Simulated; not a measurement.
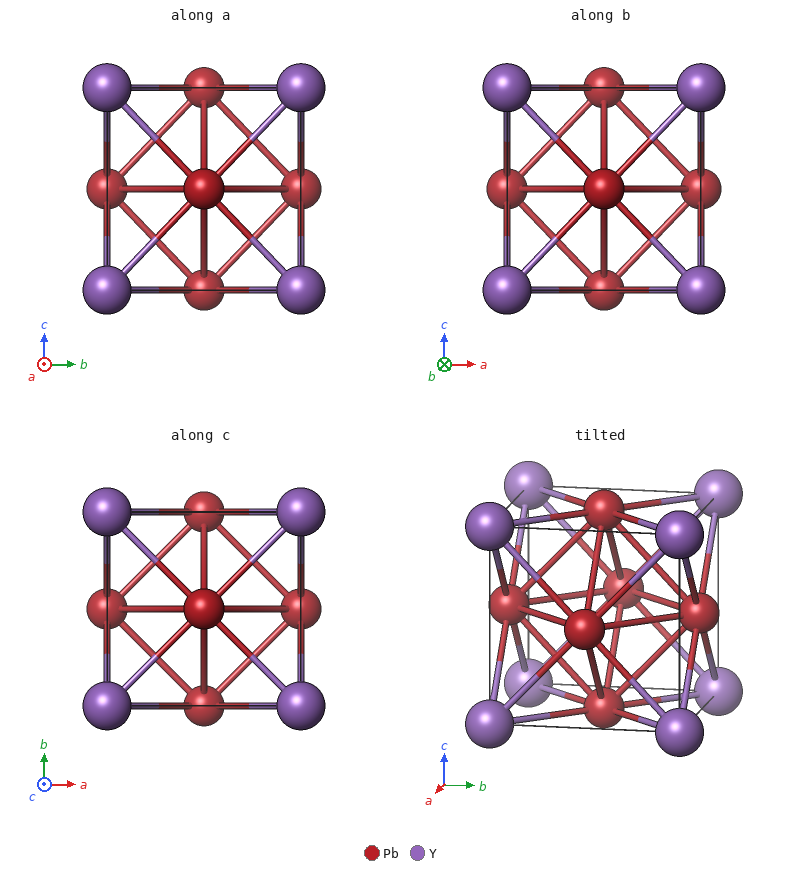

We look at a ball-and-stick model of the crystal along the a axis, along the b axis, along the c axis and slightly off an axis. The wireframe shows the conventional unit cell.

Lattice parameters: a = 4.8018 Å, b = 4.8018 Å, c = 5.0125 Å, α = 90.000°, β = 90.000°, γ = 90.000°.

Reconstruct the structure as a CIF in P1 with every atom of the cell.

Answer.
```cif
data_structure
_symmetry_space_group_name_H-M 'P 1'
_symmetry_Int_Tables_number 1
_cell_length_a 4.8018
_cell_length_b 4.8018
_cell_length_c 5.0125
_cell_angle_alpha 90.000
_cell_angle_beta 90.000
_cell_angle_gamma 90.000
_cell_volume 115.58
loop_
_atom_site_label
_atom_site_type_symbol
_atom_site_fract_x
_atom_site_fract_y
_atom_site_fract_z
_atom_site_occupancy
Pb1 Pb 0.5000 0.0000 0.5000 1
Pb2 Pb 0.5000 0.5000 0.0000 1
Pb3 Pb 0.0000 0.5000 0.5000 1
Y1 Y 0.0000 0.0000 0.0000 1
```

Origin of the cell: a generated cell, made by putting these elements into a known structure type (the compound may or may not exist in this form), with the atoms shaken. Cell shown after relaxation with DFT, PAW plane waves, r2SCAN.

Run time: the run behind this (8 atoms in its input) needed 9.5 min of wall time on 2 threads of Arm Neoverse V1, with a peak memory of 0.94 GiB. Launch command: `dft run input.yaml --threads 2 --pin off --max-ram 3584MiB --backend cpu --events-out ev --progress --plain --runs-dir out`. The host was shared, and the program was a development build.
